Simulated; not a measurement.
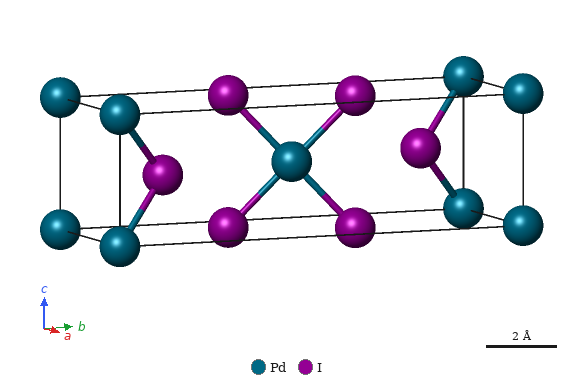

This ball-and-stick model is shown slightly off an axis. The conventional unit cell is outlined; an atom on or near a face, edge or corner is repeated at each equivalent position. Cell: a = 4.34 Å, b = 12.54 Å, c = 3.81 Å, α = 90.00°, β = 90.00°, γ = 90.00°.

What is drawn is a generated cell, made by putting these elements into a known structure type (the compound may or may not exist in this form); it hasn't been relaxed. It was run through an electronic-structure code as a DFT input.

### What structure is drawn here?

Formula: PdI$_{2}$. The lattice is primitive orthorhombic and the space group Pnnm (No. 58). Counting shared atoms by their share gives 2 Pd, 4 I, or 6 atoms. Each Pd atom is coordinated by four I in a square planar arrangement at about 2.6 Å. Each I atom has two Pd in a bent arrangement at about 2.6 Å around it. The bonds build PdI2 chains along [001].

Computational set-up: unnamed code, DFT, PAW plane waves, PBE, E_cut = 420 eV, k-points about 0.25 Å⁻¹ apart, cold smearing of 0.06 eV, no spin polarisation.

### Does it come out as a metal, or with a gap?

A semiconductor at this level, with a gap of 0.43 eV on the k-mesh.

### What net charge does each kind of atom have (Bader)?

Pd +0.12 e; I -0.06 e.

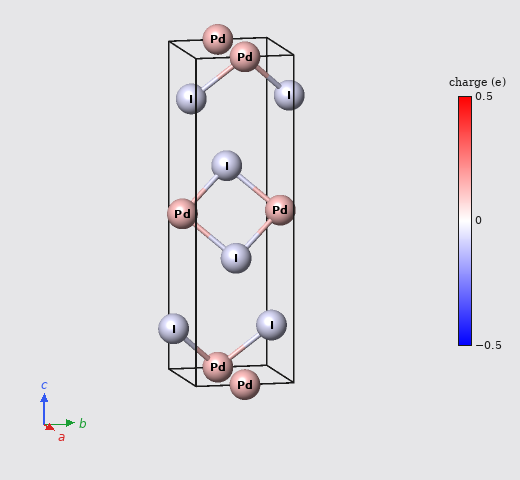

The atoms coloured by those charges. The run's cell of 6 atoms is drawn, so axes and origin can differ from the first picture.

### Does the calculation find this structure at rest?

No. The largest force is 0.14 eV/Å, on I. The pressure is 0.8 GPa, so the cell would expand.

The run behind this (6 atoms in its input) needed 87 s (wall time) on one thread (processor not recorded). The program was a development build.
